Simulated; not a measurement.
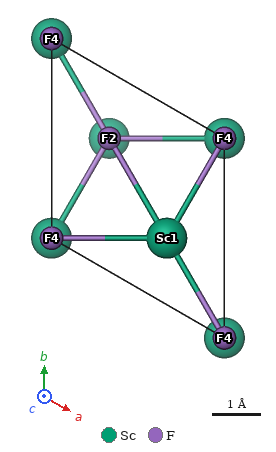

A crystal of ScF3 (a generated structure, set up in R-3m) (coarse preliminary run), before the relaxation. Style: ball-and-stick. Shown: the conventional cell (3 times the calculation's cell), along the c axis. Lengths and directions refer to the drawn axes.

Computed with DFT PBE, scalar-relativistic, plane waves, PAW.

The input:
```yaml
crystal:
  lattice:
    - [2.10645505, 1.21616239, 4.05438808]
    - [-2.10645505, 1.21616239, 4.05438808]
    - [0.0, -2.43232478, 4.05438808]
  atoms:
    - { symbol: Sc, position: [0.5, 0.5, 0.5] }
    - { symbol: F, position: [0.1555923, 0.1555923, 0.1555923] }
    - { symbol: F, position: [0.8444077, 0.8444077, 0.8444077] }
    - { symbol: F, position: [0.0, 0.0, 0.0] }
basis:
  ecutwfc: 420
kpoints:
  mp_grid: { grid: [6, 6, 6] }
hamiltonian:
  xc: pbe
scf:
  occupations: { method: gaussian, width: 0.1 }
  lower_state_search: "off"
output:
  forces: true
  stress: true
  eigenvalues: true
relax:
  adjacent_minimum: "off"
  f_tol: 0.04
  max_steps: 70
  cell: { stress_tol: 0.4 }
```

Launched with:
```bash
dft run input.yaml --threads 1 --pin off --max-ram 2560MiB --backend cpu --events-out ev --progress --plain --runs-dir out
```

Question: What does the optimiser find from here?

Answer: Over 7 accepted moves (9 points after the start) the energy falls by 1260 meV per atom. The largest force component goes from 4.6 to 0.00034 eV/Å. The pressure goes from −5.43 to −0.07 GPa. At 2 points the geometry stayed and the basis and grid were re-selected for the new cell (energy shift of 3.5 meV per atom at most each time). The largest moves relative to the cell, 0.74 Å, are those of F2 and F3. F3 goes along −c. Sc stays in place. The drawn cell changes as follows: a = b 4.213 → 3.555 Å (−15.6 %), c 12.163 → 12.134 Å (−0.2 %); the volume changes by −29.0 %. Some distances before and after: Sc1–F2 2.436 → 2.140 Å. Bond angles that change, for instance: Sc1–F2–Sc1 119.7° → 112.3°, F2–Sc1–F2 119.7° → 112.3°, F2–Sc1–F3 60.3° → 67.7°. The space group stays R-3m (No. 166).

The structure at the end:

```
CELL_PARAMETERS angstrom
1.77733 1.02614 4.04471
-1.77733 1.02614 4.04471
0.00000 -2.05228 4.04471
ATOMIC_POSITIONS crystal
Sc 0.50000 0.50000 0.50000
F 0.21654 0.21654 0.21654
F 0.78346 0.78346 0.78346
F 0.00000 0.00000 0.00000
```

The end point in the same view:

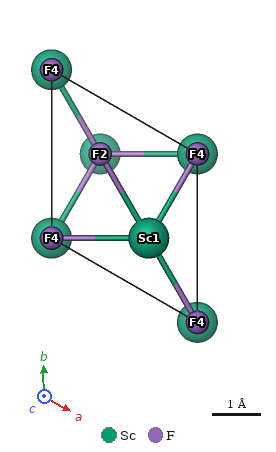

Limits of the set-up: without a dispersion correction the spacing of layers or molecules that only dispersion holds together is unreliable.

The PBE cell relaxation behind this (4 atoms in its input) took 17 s on one thread of AMD EPYC 7R43 (Zen 3), with a peak memory of 0.41 GiB. The host was shared, so the time is rough. The program was a development build.
